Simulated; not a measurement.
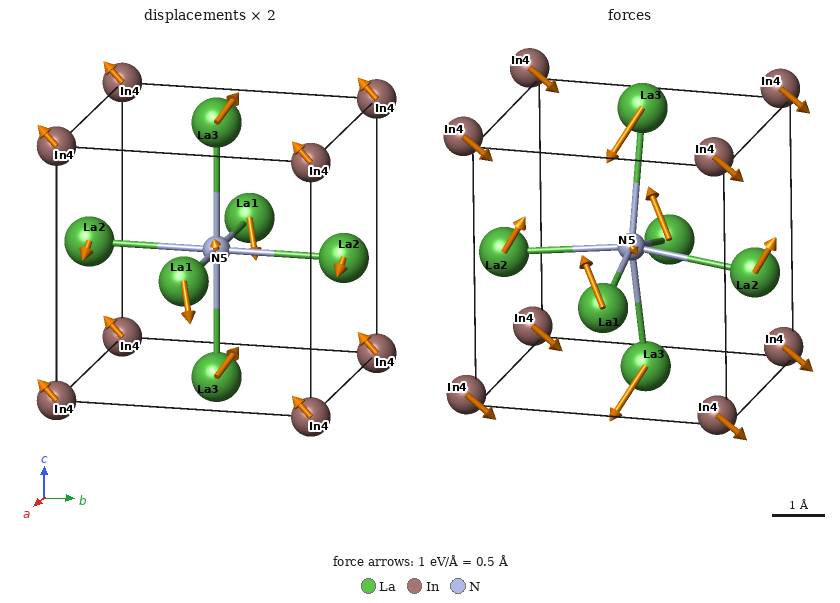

Left: crystalline La$_{3}$InN (built on the antiperovskite type), with orange arrows for the displacements applied to it (without the part that the change of the cell carries along). Right: the displaced structure with the computed forces. Besides, the cell is strained by +3.2 % along [2 1 −2], +0.3 % along [3 −2 2], −2.3 % roughly along [0 2 1] (volume +1.1 %). The picture is a ball-and-stick view of the cell of the calculation, seen slightly off an axis.

All numbers below come from DFT PBE, scalar-relativistic, plane waves, PAW. Settings: plane-wave cutoff 420 eV; k-point mesh 6 × 6 × 6; occupations gaussian; smearing width 0.05 eV; no spin polarisation.

### Describe the distortion and the response.

Atoms are displaced by up to 0.45 Å (root mean square over those that move 0.33 Å) relative to the cell: In4 0.28 Å along [0 −1 1], La1 0.45 Å along [2 1 −3], N5 0.13 Å roughly along [1 −1 3]. No relaxation follows. The energy rises by 298 meV per atom. Pressure: −0.1 GPa before, 1.5 GPa after. The principal stresses (compression positive) are 4.0 GPa roughly along [1 −2 0], 0.3 GPa along [1 1 3], none along the third axis. The largest force is 2.6 eV/Å, on La3, along [2 −2 −3]. The forces mostly point back along the displacements (cosine −0.91). Among the bonded contacts that change: La–N 2.572 → 2.474 to 2.849 Å. The space group (tolerance 0.01 Å) goes from Pm-3m (No. 221) to P1 (No. 1).

Run times: of two timed runs behind this (PBE single point; inputs of 5 atoms), the shorter needed 2.2 s of wall time and the longer 14 s, on 4 threads of Intel Xeon Platinum 8259CL (Skylake/Cascade Lake). Launch command: `dft run input.yaml --threads 4 --pin off --max-ram 8192MiB --backend cpu --events-out ev --progress --plain --runs-dir out`. The hosts were shared, so the times are rough. The program was a development build.
